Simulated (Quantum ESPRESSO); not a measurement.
Projected density-of-states run of ZrO (part 2 of 2)

The same run, continued: ZrO (2 atoms in the cell); Kohn-Sham DFT of a periodic cell, LDA with rVV10, JTH 2.0 LDA, no spin polarisation (Quantum ESPRESSO 7.5); cutoff 489.81 eV, 9×9×10 k-mesh, Gaussian smearing of 0.05 eV. The structure was made by a generator; it need not be a known phase.

Geometry of the input (Å; fractional positions):
```
1.8266  -2.9188  0.0000
1.8266  2.9188  0.0000
0.0000  0.0000  2.6199
Zr 0.0000  0.0000  0.0000
O  0.5000  0.5000  0.0000
```

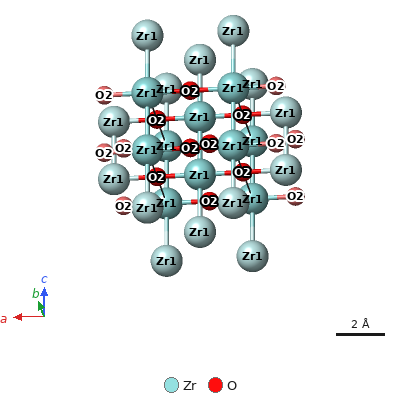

*The structure as given in the input (ball-and-stick view of the cell 2 times as large as that of the calculation, set on its symmetry axes, seen at an oblique angle; neighbours outside the cell are drawn fainter; atoms are numbered from 1 in the order of the input). An atom can appear more than once, as a periodic image.*

## File nscf.out, continued
```
     celldm(1)=   6.506888  celldm(2)=   0.000000  celldm(3)=   0.000000
     celldm(4)=   0.000000  celldm(5)=   0.000000  celldm(6)=   0.000000

     crystal axes: (cart. coord. in units of alat)
               a(1) = (   0.530492  -0.847690   0.000000 )
               a(2) = (   0.530492   0.847690   0.000000 )
               a(3) = (   0.000000   0.000000   0.760881 )

     reciprocal axes: (cart. coord. in units 2 pi/alat)
               b(1) = (  0.942522 -0.589838  0.000000 )
               b(2) = (  0.942522  0.589838 -0.000000 )
               b(3) = ( -0.000000  0.000000  1.314266 )

     PseudoPot. # 1 for Zr read from file:
     Zr.LDA_PW-JTH.UPF
     Pseudo is Projector augmented-wave + core cor, Zval = 12.0
     Generated using ATOMPAW code
     Shape of augmentation charge: BESSEL
     Using radial grid of 1072 points,  6 beta functions with:
                l(1) =   0
                l(2) =   0
                l(3) =   1
                l(4) =   1
                l(5) =   2
                l(6) =   2
     Q(r) pseudized with 0 coefficients

     PseudoPot. # 2 for O  read from file:
     O.LDA_PW-JTH.UPF
     Pseudo is Projector augmented-wave + core cor, Zval =  6.0
     Generated using ATOMPAW code
     Shape of augmentation charge: SINC**2
     Using radial grid of  943 points,  4 beta functions with:
                l(1) =   0
                l(2) =   0
                l(3) =   1
                l(4) =   1
     Q(r) pseudized with 0 coefficients

     atomic species   valence    mass     pseudopotential
     Zr               12.00    91.22400     Zr( 1.00)
     O                 6.00    15.99900     O ( 1.00)

      8 Sym. Ops., with inversion, found

   Cartesian axes

     site n.     atom                  positions (alat units)
         1        Zr     tau(   1) = (   0.0000000   0.0000000   0.0000000  )
         2        O      tau(   2) = (   0.5304915   0.0000000   0.0000000  )

     number of k points=   456 (tetrahedron method)

     Number of k-points >= 100: set verbosity='high' to print them.

     Dense  grid:    10099 G-vectors     FFT dimensions: (  32,  32,  24)

     Smooth grid:     5523 G-vectors     FFT dimensions: (  25,  25,  20)

     Check: negative core charge=   -0.000015

     The potential is recalculated from file :
     ./tmp/pwscf.save/charge-density

Carrying out rVV10 run using the following parameters:
Nqs =      20    Nr_points =    1024   r_max =   100.000
b_value =  6.30000    beta =  0.00901
     q_mesh =  0.00010000  0.00030000  0.00058939  0.00100810
               0.00161396  0.00249058  0.00375900  0.00559430
               0.00824984  0.01209221  0.01765183  0.02569619
               0.03733578  0.05417739  0.07854596  0.11380545
               0.16482331  0.23864234  0.34545298  0.50000000

Gradients computed in Reciprocal space

     Starting wfcs are   26 randomized atomic wfcs

     Band Structure Calculation
     Davidson diagonalization with overlap

     ethr =  5.56E-11,  avg # of iterations = 27.8

     End of band structure calculation

     Number of k-points >= 100: set verbosity='high' to print the bands.

     the Fermi energy is    13.6876 ev
     (compare with:    13.7638 eV, computed in scf)

=------------------------------------------------------------------------------=
   JOB DONE.
=------------------------------------------------------------------------------=
```

## File projwfc.out
```
This program is part of the open-source Quantum ESPRESSO suite
     for quantum simulation of materials; please cite
         "P. Giannozzi et al., J. Phys.:Condens. Matter 21 395502 (2009);
         "P. Giannozzi et al., J. Phys.:Condens. Matter 29 465901 (2017);
         "P. Giannozzi et al., J. Chem. Phys. 152 154105 (2020);
          URL
     in publications or presentations arising from this work. More details at

     ./tmp/pwscf.save/
     file Zr.LDA_PW-JTH.UPF: wavefunction(s)  5S 5P 4D 0D renormalized
     file O.LDA_PW-JTH.UPF: wavefunction(s)  0S 2P 0P renormalized

     IMPORTANT: XC functional enforced from input :
     Exchange-correlation= PW-VV10
                           (   0   4   0   0  26   0   0)
     Any further DFT definition will be discarded
     Please, verify this is what you really want

     G-vector sticks info
     --------------------
     sticks:   dense  smooth     PW     G-vecs:    dense   smooth      PW
     Sum         657     445    155                10099     5523    1149

     Using Slab Decomposition

     Check: negative core charge=   -0.000015

Carrying out rVV10 run using the following parameters:
Nqs =      20    Nr_points =    1024   r_max =   100.000
b_value =  6.30000    beta =  0.00901
     q_mesh =  0.00010000  0.00030000  0.00058939  0.00100810
               0.00161396  0.00249058  0.00375900  0.00559430
               0.00824984  0.01209221  0.01765183  0.02569619
               0.03733578  0.05417739  0.07854596  0.11380545
               0.16482331  0.23864234  0.34545298  0.50000000

Gradients computed in Reciprocal space

     Optimized tetrahedron method (read from file)
     [opt_tetra]  Optimized tetrahedron method is used.

     Calling projwave ....

  Problem Sizes
  natomwfc =           26
  nbnd     =           15
  nkstot   =          456
  npwx     =          702
  nkb      =           26

     Atomic states used for projection
     (read from pseudopotential files):

     state #   1: atom   1 (Zr ), wfc  1 (l=0 m= 1)
     state #   2: atom   1 (Zr ), wfc  2 (l=0 m= 1)
     state #   3: atom   1 (Zr ), wfc  3 (l=1 m= 1)
     state #   4: atom   1 (Zr ), wfc  3 (l=1 m= 2)
     state #   5: atom   1 (Zr ), wfc  3 (l=1 m= 3)
     state #   6: atom   1 (Zr ), wfc  4 (l=1 m= 1)
     state #   7: atom   1 (Zr ), wfc  4 (l=1 m= 2)
     state #   8: atom   1 (Zr ), wfc  4 (l=1 m= 3)
     state #   9: atom   1 (Zr ), wfc  5 (l=2 m= 1)
     state #  10: atom   1 (Zr ), wfc  5 (l=2 m= 2)
     state #  11: atom   1 (Zr ), wfc  5 (l=2 m= 3)
     state #  12: atom   1 (Zr ), wfc  5 (l=2 m= 4)
     state #  13: atom   1 (Zr ), wfc  5 (l=2 m= 5)
     state #  14: atom   1 (Zr ), wfc  6 (l=2 m= 1)
     state #  15: atom   1 (Zr ), wfc  6 (l=2 m= 2)
     state #  16: atom   1 (Zr ), wfc  6 (l=2 m= 3)
     state #  17: atom   1 (Zr ), wfc  6 (l=2 m= 4)
     state #  18: atom   1 (Zr ), wfc  6 (l=2 m= 5)
     state #  19: atom   2 (O  ), wfc  1 (l=0 m= 1)
     state #  20: atom   2 (O  ), wfc  2 (l=0 m= 1)
     state #  21: atom   2 (O  ), wfc  3 (l=1 m= 1)
     state #  22: atom   2 (O  ), wfc  3 (l=1 m= 2)
     state #  23: atom   2 (O  ), wfc  3 (l=1 m= 3)
     state #  24: atom   2 (O  ), wfc  4 (l=1 m= 1)
     state #  25: atom   2 (O  ), wfc  4 (l=1 m= 2)
     state #  26: atom   2 (O  ), wfc  4 (l=1 m= 3)

[... projections at each k point ...]
Lowdin Charges:

     Atom #   1: total charge =  11.5686, s =  1.9925,
     Atom #   1: total charge =  11.5686, p =  6.0840, pz=  2.0648, px=  2.0025, py=  2.0167,
     Atom #   1: total charge =  11.5686, d =  3.4920, dz2=  0.8758, dxz=  0.5647, dyz=  0.8468, dx2-y2=  0.6946, dxy=  0.5102,
     Atom #   2: total charge =   6.4106, s =  1.5556,
     Atom #   2: total charge =   6.4106, p =  4.8550, pz=  1.6052, px=  1.7496, py=  1.5002,
     Atom #   2: total charge =   6.4106, d =  0.0000, dz2=  0.0000, dxz=  0.0000, dyz=  0.0000, dx2-y2=  0.0000, dxy=  0.0000,
     Spilling Parameter:   0.0012

=------------------------------------------------------------------------------=
   JOB DONE.
=------------------------------------------------------------------------------=
```

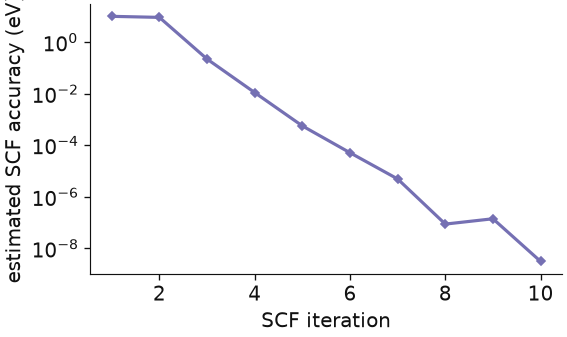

*Convergence of the self-consistent field: estimated SCF accuracy against the iteration.*

The field takes 10 iterations in all.

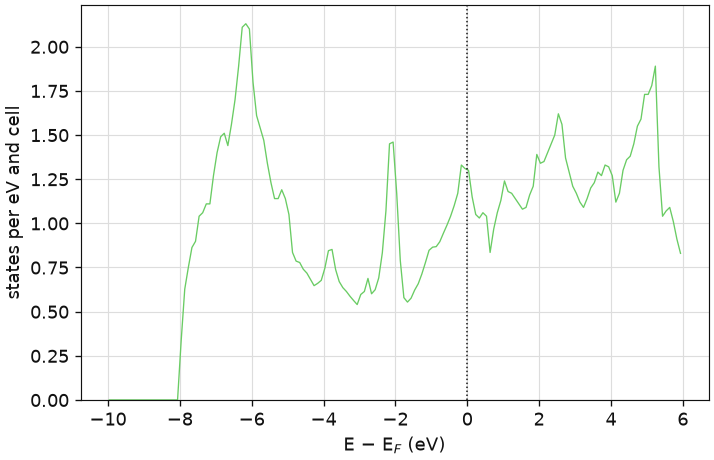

*Density of states from the levels on the mesh of the run, whose fine structure reflects that mesh, with energies from the Fermi level of the run.*

At the top of the window the curve may fall because the computed bands end.

## Summary

```json
{"quantity": "outcome", "value": "converged"}
{"quantity": "space group (tolerance 0.01 Å)", "value": "Cmmm (65)"}
{"quantity": "electrons treated", "value": "18"}
{"quantity": "free energy", "value": "−4624.8695 eV"}
{"quantity": "Fermi energy", "value": "13.764 eV"}
{"quantity": "gap on the k-point mesh", "value": "none (metallic)"}
{"quantity": "pressure", "value": "47.15 GPa"}
{"quantity": "largest force (length of the vector)", "value": "under 0.001 eV/Å"}
{"quantity": "hardware", "value": "1 thread of Intel Xeon (Sapphire Rapids), 16 GiB of memory available, shared host"}
{"quantity": "wall time", "value": "47 s"}
{"quantity": "peak memory", "value": "0.11 GiB"}
```

## Remarks

Further notes kept with the run: rVV10 parameter b fitted to another functional. Points of doubt noted for this run: rvv10 parameter b fitted to another functional.
